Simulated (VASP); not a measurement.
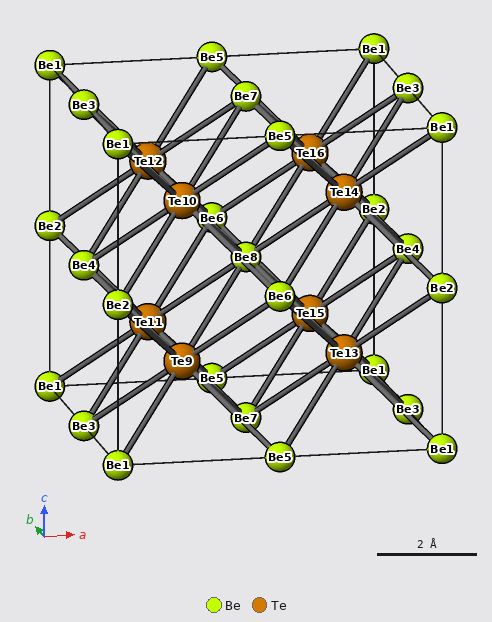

**Figure 1.** The input geometry (ball-and-stick view of the cell of the calculation, seen slightly off an axis; atoms are numbered from 1 in the order of the input). An atom can appear more than once, as a periodic image. Near neighbours in the periodic cell (some may lie outside the picture): Be has 8 Te at 2.91 Å; Te has 8 Be at 2.91 Å.

## Molecular dynamics of BeTe (part 1 of 5)

- system: BeTe (Pm-3m, 16 atoms in the cell)
- method: Kohn-Sham DFT of a periodic cell, PBE, VASP PAW PBE potentials, recommended, no spin polarisation (VASP 6.6.1)

The structure was built on a prototype by a generator; it need not be a known phase. It belongs to a series of runs on one base structure; here: NVT, Langevin thermostat at 200 K.

## INCAR
```
PREC = Accurate
ENCUT = 520
EDIFF = 1E-5
ISMEAR = -1
SIGMA = 0.02
LREAL = Auto
LASPH = True
NELM = 100
ALGO = Normal
ISIF = 2
LWAVE = False
LCHARG = False
GGA = PE
IBRION = 0
NSW = 20
POTIM = 1.5
TEBEG = 200.0
TEEND = 200.0
ISYM = 0
NELMIN = 4
RANDOM_SEED = 5325 0 0
MDALGO = 3
LANGEVIN_GAMMA = 10 10
```

## KPOINTS
```
regular mesh
0
Gamma
  2 2 2
```

## POSCAR
```
BeTe
1.0
    6.7301189675      0.0000000000      0.0000000000
    0.0000000000      6.7301189675      0.0000000000
    0.0000000000      0.0000000000      6.7301189675
Be Te
8 8
Direct
    0.0000000000      0.0000000000      0.0000000000
    0.0000000000      0.0000000000      0.5000000000
    0.0000000000      0.5000000000      0.0000000000
    0.0000000000      0.5000000000      0.5000000000
    0.5000000000      0.0000000000      0.0000000000
    0.5000000000      0.0000000000      0.5000000000
    0.5000000000      0.5000000000      0.0000000000
    0.5000000000      0.5000000000      0.5000000000
    0.2500000000      0.2500000000      0.2500000000
    0.2500000000      0.2500000000      0.7500000000
    0.2500000000      0.7500000000      0.2500000000
    0.2500000000      0.7500000000      0.7500000000
    0.7500000000      0.2500000000      0.2500000000
    0.7500000000      0.2500000000      0.7500000000
    0.7500000000      0.7500000000      0.2500000000
    0.7500000000      0.7500000000      0.7500000000
```

Hardware: 1 thread of Intel Xeon (Granite Rapids), 64 GiB of memory available, shared host.

Launch command:
```bash
cat potpaw_PBE.64/Be/POTCAR potpaw_PBE.64/Te/POTCAR > POTCAR
mpirun -np 1 vasp_std > vasp.out
```

## OSZICAR
```
N       E                     dE             d eps       ncg     rms          rms(c)
DAV:   1     0.253068424301E+03    0.25307E+03   -0.24167E+04   656   0.130E+03
DAV:   2    -0.136054946164E+02   -0.26667E+03   -0.25469E+03   777   0.190E+02
DAV:   3    -0.416558446418E+02   -0.28050E+02   -0.26032E+02   871   0.675E+01
DAV:   4    -0.426833986944E+02   -0.10276E+01   -0.98168E+00   840   0.123E+01
DAV:   5    -0.427205169672E+02   -0.37118E-01   -0.33367E-01   879   0.246E+00    0.196E+01
DAV:   6    -0.426757991070E+02    0.44718E-01   -0.11947E-01   806   0.990E-01    0.118E+01
DAV:   7    -0.426710912842E+02    0.47078E-02   -0.10131E-01   806   0.111E+00    0.916E-01
DAV:   8    -0.426713464094E+02   -0.25513E-03   -0.30620E-02   756   0.477E-01    0.484E-01
DAV:   9    -0.426693880068E+02    0.19584E-02   -0.13211E-02   828   0.270E-01    0.251E-01
DAV:  10    -0.426692728695E+02    0.11514E-03   -0.50902E-04   766   0.855E-02    0.667E-02
DAV:  11    -0.426692333383E+02    0.39531E-04   -0.19022E-04   790   0.332E-02    0.369E-02
DAV:  12    -0.426692309302E+02    0.24080E-05   -0.81674E-05   492   0.175E-02
      1 T=   201. E= -.42252613E+02 F= -.42669231E+02 E0= -.42652356E+02  EK= 0.41662E+00 SP= 0.00E+00 SK= 0.00E+00
       N       E                     dE             d eps       ncg     rms          rms(c)
DAV:   1    -0.426699935703E+02   -0.76023E-03   -0.16197E-01   656   0.151E+00    0.213E-01
DAV:   2    -0.426727175775E+02   -0.27240E-02   -0.55761E-02   813   0.417E-01    0.302E-01
DAV:   3    -0.426697734614E+02    0.29441E-02   -0.19523E-02   790   0.266E-01    0.887E-02
DAV:   4    -0.426698070019E+02   -0.33540E-04   -0.57968E-04   750   0.878E-02    0.371E-02
DAV:   5    -0.426698005218E+02    0.64801E-05   -0.41124E-05   560   0.253E-02
      2 T=   204. E= -.42248393E+02 F= -.42669801E+02 E0= -.42653034E+02  EK= 0.42141E+00 SP= 0.00E+00 SK= 0.00E+00
       N       E                     dE             d eps       ncg     rms          rms(c)
DAV:   1    -0.426714160007E+02   -0.16090E-02   -0.54341E-03   682   0.446E-01    0.712E-02
DAV:   2    -0.426715772790E+02   -0.16128E-03   -0.20308E-03   736   0.139E-01    0.583E-02
DAV:   3    -0.426715221938E+02    0.55085E-04   -0.67089E-04   840   0.574E-02    0.382E-02
DAV:   4    -0.426715198883E+02    0.23055E-05   -0.28245E-05   464   0.175E-02
      3 T=   202. E= -.42254760E+02 F= -.42671520E+02 E0= -.42655091E+02  EK= 0.41676E+00 SP= 0.00E+00 SK= 0.00E+00
       N       E                     dE             d eps       ncg     rms          rms(c)
DAV:   1    -0.426741540143E+02   -0.26318E-02   -0.49669E-03   663   0.432E-01    0.533E-02
DAV:   2    -0.426743477745E+02   -0.19376E-03   -0.24712E-03   744   0.142E-01    0.714E-02
DAV:   3    -0.426742400174E+02    0.10776E-03   -0.78273E-04   789   0.695E-02    0.326E-02
DAV:   4    -0.426742409994E+02   -0.98207E-06   -0.22100E-05   512   0.179E-02
      4 T=   203. E= -.42254257E+02 F= -.42674241E+02 E0= -.42658309E+02  EK= 0.41998E+00 SP= 0.00E+00 SK= 0.00E+00
       N       E                     dE             d eps       ncg     rms          rms(c)
DAV:   1    -0.426779994697E+02   -0.37595E-02   -0.43082E-03   664   0.423E-01    0.574E-02
DAV:   2    -0.426781280286E+02   -0.12856E-03   -0.15027E-03   736   0.131E-01    0.466E-02
DAV:   3    -0.426781109713E+02    0.17057E-04   -0.27897E-04   830   0.407E-02    0.364E-02
DAV:   4    -0.426781082627E+02    0.27087E-05   -0.17998E-05   416   0.127E-02
      5 T=   206. E= -.42252167E+02 F= -.42678108E+02 E0= -.42662832E+02  EK= 0.42594E+00 SP= 0.00E+00 SK= 0.00E+00
       N       E                     dE             d eps       ncg     rms          rms(c)
DAV:   1    -0.426829745199E+02   -0.48635E-02   -0.46449E-03   673   0.430E-01    0.726E-02
DAV:   2    -0.426831717063E+02   -0.19719E-03   -0.27639E-03   752   0.148E-01    0.701E-02
DAV:   3    -0.426830703078E+02    0.10140E-03   -0.94563E-04   839   0.711E-02    0.331E-02
DAV:   4    -0.426830702969E+02    0.10897E-07   -0.25190E-05   504   0.192E-02
      6 T=   206. E= -.42257091E+02 F= -.42683070E+02 E0= -.42668522E+02  EK= 0.42598E+00 SP= 0.00E+00 SK= 0.00E+00
       N       E                     dE             d eps       ncg     rms          rms(c)
DAV:   1    -0.426888039942E+02   -0.57337E-02   -0.38990E-03   671   0.415E-01    0.424E-02
DAV:   2    -0.426889287738E+02   -0.12478E-03   -0.14350E-03   744   0.128E-01    0.444E-02
DAV:   3    -0.426889136912E+02    0.15083E-04   -0.20316E-04   831   0.379E-02    0.326E-02
DAV:   4    -0.426889128963E+02    0.79491E-06   -0.81702E-06   424   0.103E-02
      7 T=   206. E= -.42262039E+02 F= -.42688913E+02 E0= -.42675063E+02  EK= 0.42687E+00 SP= 0.00E+00 SK= 0.00E+00
       N       E                     dE             d eps       ncg     rms          rms(c)
DAV:   1    -0.426954073841E+02   -0.64937E-02   -0.49774E-03   670   0.447E-01    0.569E-02
DAV:   2    -0.426955388796E+02   -0.13150E-03   -0.14509E-03   752   0.134E-01    0.412E-02
DAV:   3    -0.426955248157E+02    0.14064E-04   -0.18421E-04   824   0.391E-02    0.274E-02
DAV:   4    -0.426955233642E+02    0.14516E-05   -0.12685E-05   424   0.120E-02
      8 T=   209. E= -.42263033E+02 F= -.42695523E+02 E0= -.42682387E+02  EK= 0.43249E+00 SP= 0.00E+00 SK= 0.00E+00
       N       E                     dE             d eps       ncg     rms          rms(c)
DAV:   1    -0.427026761221E+02   -0.71513E-02   -0.57396E-03   673   0.453E-01    0.609E-02
DAV:   2    -0.427028546151E+02   -0.17849E-03   -0.24063E-03   752   0.150E-01    0.618E-02
DAV:   3    -0.427027728841E+02    0.81731E-04   -0.63479E-04   831   0.689E-02    0.319E-02
DAV:   4    -0.427027724497E+02    0.43445E-06   -0.24837E-05   496   0.188E-02
      9 T=   216. E= -.42256621E+02 F= -.42702772E+02 E0= -.42690168E+02  EK= 0.44615E+00 SP= 0.00E+00 SK= 0.00E+00
       N       E                     dE             d eps       ncg     rms          rms(c)
DAV:   1    -0.427110617689E+02   -0.82889E-02   -0.35590E-03   682   0.433E-01    0.550E-02
DAV:   2    -0.427111755181E+02   -0.11375E-03   -0.12369E-03   728   0.129E-01    0.376E-02
DAV:   3    -0.427111723400E+02    0.31781E-05   -0.85213E-05   727   0.284E-02    0.274E-02
DAV:   4    -0.427111713882E+02    0.95184E-06   -0.11488E-05   400   0.102E-02
     10 T=   232. E= -.42231797E+02 F= -.42711171E+02 E0= -.42699099E+02  EK= 0.47937E+00 SP= 0.00E+00 SK= 0.00E+00
       N       E                     dE             d eps       ncg     rms          rms(c)
DAV:   1    -0.427212960296E+02   -0.10124E-01   -0.54332E-03   667   0.498E-01    0.728E-02
DAV:   2    -0.427214487688E+02   -0.15274E-03   -0.17609E-03   728   0.148E-01    0.341E-02
DAV:   3    -0.427214390526E+02    0.97162E-05   -0.22629E-04   846   0.414E-02    0.245E-02
DAV:   4    -0.427214351352E+02    0.39174E-05   -0.27357E-05   424   0.145E-02
     11 T=   240. E= -.42224909E+02 F= -.42721435E+02 E0= -.42709898E+02  EK= 0.49653E+00 SP= 0.00E+00 SK= 0.00E+00
       N       E                     dE             d eps       ncg     rms          rms(c)
DAV:   1    -0.427325424397E+02   -0.11103E-01   -0.41157E-03   682   0.469E-01    0.654E-02
DAV:   2    -0.427326912832E+02   -0.14884E-03   -0.17386E-03   736   0.143E-01    0.459E-02
DAV:   3    -0.427326719866E+02    0.19297E-04   -0.25064E-04   855   0.458E-02    0.325E-02
DAV:   4    -0.427326701948E+02    0.17918E-05   -0.12831E-05   424   0.131E-02
     12 T=   240. E= -.42235589E+02 F= -.42732670E+02 E0= -.42721666E+02  EK= 0.49708E+00 SP= 0.00E+00 SK= 0.00E+00
       N       E                     dE             d eps       ncg     rms          rms(c)
DAV:   1    -0.427455758188E+02   -0.12904E-01   -0.29823E-03   673   0.456E-01    0.462E-02
DAV:   2    -0.427456994068E+02   -0.12359E-03   -0.13533E-03   752   0.134E-01    0.407E-02
DAV:   3    -0.427456933962E+02    0.60107E-05   -0.97622E-05   776   0.319E-02    0.313E-02
DAV:   4    -0.427456926080E+02    0.78820E-06   -0.58577E-06   408   0.924E-03
     13 T=   245. E= -.42238113E+02 F= -.42745693E+02 E0= -.42735207E+02  EK= 0.50758E+00 SP= 0.00E+00 SK= 0.00E+00
       N       E                     dE             d eps       ncg     rms          rms(c)
DAV:   1    -0.427592359372E+02   -0.13543E-01   -0.62127E-03   670   0.515E-01    0.735E-02
DAV:   2    -0.427594293412E+02   -0.19340E-03   -0.21964E-03   752   0.162E-01    0.515E-02
DAV:   3    -0.427594107275E+02    0.18614E-04   -0.27654E-04   855   0.472E-02    0.389E-02
DAV:   4    -0.427594086282E+02    0.20993E-05   -0.14034E-05   416   0.131E-02
     14 T=   250. E= -.42242108E+02 F= -.42759409E+02 E0= -.42749387E+02  EK= 0.51730E+00 SP= 0.00E+00 SK= 0.00E+00
       N       E                     dE             d eps       ncg     rms          rms(c)
DAV:   1    -0.427747781039E+02   -0.15367E-01   -0.59297E-03   704   0.516E-01    0.590E-02
DAV:   2    -0.427749451481E+02   -0.16704E-03   -0.21712E-03   736   0.160E-01    0.509E-02
DAV:   3    -0.427749233872E+02    0.21761E-04   -0.29619E-04   837   0.494E-02    0.352E-02
DAV:   4    -0.427749227489E+02    0.63824E-06   -0.10570E-05   400   0.127E-02
     15 T=   255. E= -.42247872E+02 F= -.42774923E+02 E0= -.42765398E+02  EK= 0.52705E+00 SP= 0.00E+00 SK= 0.00E+00
       N       E                     dE             d eps       ncg     rms          rms(c)
DAV:   1    -0.427916451432E+02   -0.16722E-01   -0.44222E-03   664   0.493E-01    0.502E-02
DAV:   2    -0.427917794638E+02   -0.13432E-03   -0.14317E-03   728   0.142E-01    0.420E-02
DAV:   3    -0.427917788839E+02    0.57998E-06   -0.34839E-05   672   0.237E-02    0.332E-02
DAV:   4    -0.427917785902E+02    0.29371E-06   -0.52427E-06   408   0.887E-03
     16 T=   269. E= -.42235752E+02 F= -.42791779E+02 E0= -.42782785E+02  EK= 0.55603E+00 SP= 0.00E+00 SK= 0.00E+00
       N       E                     dE             d eps       ncg     rms          rms(c)
DAV:   1    -0.428106684306E+02   -0.18890E-01   -0.57992E-03   663   0.530E-01    0.104E-01
DAV:   2    -0.428108342562E+02   -0.16583E-03   -0.17833E-03   704   0.155E-01    0.286E-02
DAV:   3    -0.428108321703E+02    0.20859E-05   -0.86031E-05   800   0.336E-02    0.209E-02
DAV:   4    -0.428108302014E+02    0.19689E-05   -0.13832E-05   400   0.119E-02
     17 T=   294. E= -.42202535E+02 F= -.42810830E+02 E0= -.42802478E+02  EK= 0.60830E+00 SP= 0.00E+00 SK= 0.00E+00
       N       E                     dE             d eps       ncg     rms          rms(c)
DAV:   1    -0.428298137415E+02   -0.18982E-01   -0.70427E-03   707   0.574E-01    0.702E-02
DAV:   2    -0.428300005701E+02   -0.18683E-03   -0.20857E-03   727   0.167E-01    0.337E-02
DAV:   3    -0.428299945788E+02    0.59913E-05   -0.11154E-04   862   0.388E-02    0.249E-02
DAV:   4    -0.428299930106E+02    0.15682E-05   -0.89943E-06   416   0.110E-02
     18 T=   311. E= -.42185896E+02 F= -.42829993E+02 E0= -.42822294E+02  EK= 0.64410E+00 SP= 0.00E+00 SK= 0.00E+00
       N       E                     dE             d eps       ncg     rms          rms(c)
DAV:   1    -0.428492228426E+02   -0.19228E-01   -0.63863E-03   660   0.585E-01    0.673E-02
DAV:   2    -0.428494161151E+02   -0.19327E-03   -0.20285E-03   719   0.169E-01    0.372E-02
DAV:   3    -0.428494145116E+02    0.16035E-05   -0.53324E-05   720   0.311E-02    0.270E-02
DAV:   4    -0.428494139901E+02    0.52155E-06   -0.41655E-06   423   0.928E-03
     19 T=   316. E= -.42196822E+02 F= -.42849414E+02 E0= -.42842364E+02  EK= 0.65259E+00 SP= 0.00E+00 SK= 0.00E+00
       N       E                     dE             d eps       ncg     rms          rms(c)
DAV:   1    -0.428695486309E+02   -0.20134E-01   -0.51961E-03   678   0.557E-01    0.553E-02
DAV:   2    -0.428697088886E+02   -0.16026E-03   -0.16976E-03   734   0.156E-01    0.354E-02
DAV:   3    -0.428697078140E+02    0.10746E-05   -0.39284E-05   703   0.281E-02    0.256E-02
DAV:   4    -0.428697071183E+02    0.69575E-06   -0.31577E-06   400   0.854E-03
     20 T=   314. E= -.42220597E+02 F= -.42869707E+02 E0= -.42863186E+02  EK= 0.64911E+00 SP= 0.00E+00 SK= 0.00E+00
```

## Parts of OUTCAR
```
PREC = Accurate
   ENCUT = 520
   EDIFF = 1E-5
   ISMEAR = -1
   LREAL = Auto
   LASPH = True
   NELM = 100
   ISIF = 2
   GGA = PE
   IBRION = 0
   NSW = 20
   POTIM = 1.5
   TEBEG = 200.0
   ISYM = 0
   NELMIN = 4

 ion  position               nearest neighbor table
   1  0.000  0.000  0.000-   9 2.91  10 2.91  11 2.91  12 2.91  13 2.91  14 2.91  15 2.91  16 2.91

   2  0.000  0.000  0.500-   9 2.91  10 2.91  11 2.91  12 2.91  13 2.91  14 2.91  15 2.91  16 2.91

   3  0.000  0.500  0.000-   9 2.91  10 2.91  11 2.91  12 2.91  13 2.91  14 2.91  15 2.91  16 2.91

   4  0.000  0.500  0.500-   9 2.91  10 2.91  11 2.91  12 2.91  13 2.91  14 2.91  15 2.91  16 2.91

   5  0.500  0.000  0.000-   9 2.91  10 2.91  11 2.91  12 2.91  13 2.91  14 2.91  15 2.91  16 2.91

   6  0.500  0.000  0.500-   9 2.91  10 2.91  11 2.91  12 2.91  13 2.91  14 2.91  15 2.91  16 2.91

   7  0.500  0.500  0.000-   9 2.91  10 2.91  11 2.91  12 2.91  13 2.91  14 2.91  15 2.91  16 2.91

   8  0.500  0.500  0.500-   9 2.91  10 2.91  11 2.91  12 2.91  13 2.91  14 2.91  15 2.91  16 2.91

   9  0.250  0.250  0.250-   1 2.91   2 2.91   3 2.91   4 2.91   5 2.91   6 2.91   7 2.91   8 2.91
                            10 3.37  11 3.37  13 3.37  10 3.37  11 3.37  13 3.37
  10  0.250  0.250  0.750-   1 2.91   2 2.91   3 2.91   4 2.91   5 2.91   6 2.91   7 2.91   8 2.91
                             9 3.37  12 3.37  14 3.37   9 3.37  12 3.37  14 3.37
  11  0.250  0.750  0.250-   1 2.91   2 2.91   3 2.91   4 2.91   5 2.91   6 2.91   7 2.91   8 2.91
                             9 3.37  12 3.37  15 3.37  12 3.37   9 3.37  15 3.37
  12  0.250  0.750  0.750-   1 2.91   2 2.91   3 2.91   4 2.91   5 2.91   6 2.91   7 2.91   8 2.91
                            10 3.37  11 3.37  16 3.37  11 3.37  10 3.37  16 3.37
  13  0.750  0.250  0.250-   1 2.91   2 2.91   3 2.91   4 2.91   5 2.91   6 2.91   7 2.91   8 2.91
                             9 3.37  14 3.37  15 3.37  14 3.37  15 3.37   9 3.37
  14  0.750  0.250  0.750-   1 2.91   2 2.91   3 2.91   4 2.91   5 2.91   6 2.91   7 2.91   8 2.91
                            10 3.37  13 3.37  16 3.37  13 3.37  16 3.37  10 3.37
  15  0.750  0.750  0.250-   1 2.91   2 2.91   3 2.91   4 2.91   5 2.91   6 2.91   7 2.91   8 2.91
                            11 3.37  13 3.37  16 3.37  16 3.37  13 3.37  11 3.37
  16  0.750  0.750  0.750-   1 2.91   2 2.91   3 2.91   4 2.91   5 2.91   6 2.91   7 2.91   8 2.91
                            12 3.37  14 3.37  15 3.37  15 3.37  14 3.37  12 3.37

IMPORTANT INFORMATION: All symmetrisations will be switched off!
NOSYMM: (Re-)initialisation of all symmetry stuff for point group C_1.

----------------------------------------------------------------------------------------

                                     Primitive cell

  volume of cell :     304.8374

  direct lattice vectors                    reciprocal lattice vectors
     6.730118968  0.000000000  0.000000000     0.148585784  0.000000000  0.000000000
     0.000000000  6.730118968  0.000000000     0.000000000  0.148585784  0.000000000
     0.000000000  0.000000000  6.730118968     0.000000000  0.000000000  0.148585784

  length of vectors
     6.730118968  6.730118968  6.730118968     0.148585784  0.148585784  0.148585784

  position of ions in fractional coordinates (direct lattice)
     0.000000000  0.000000000  0.000000000
     0.000000000  0.000000000  0.500000000
     0.000000000  0.500000000  0.000000000
     0.000000000  0.500000000  0.500000000
     0.500000000  0.000000000  0.000000000
     0.500000000  0.000000000  0.500000000
     0.500000000  0.500000000  0.000000000
     0.500000000  0.500000000  0.500000000
     0.250000000  0.250000000  0.250000000
     0.250000000  0.250000000  0.750000000
     0.250000000  0.750000000  0.250000000
     0.250000000  0.750000000  0.750000000
     0.750000000  0.250000000  0.250000000
     0.750000000  0.250000000  0.750000000
     0.750000000  0.750000000  0.250000000
     0.750000000  0.750000000  0.750000000
```

The PBE dynamics run behind this (16 atoms in its input) took 9.3 min (wall time) on one MPI rank of Intel Xeon 6975P-C (Granite Rapids). The machine was shared, so the time is rough.
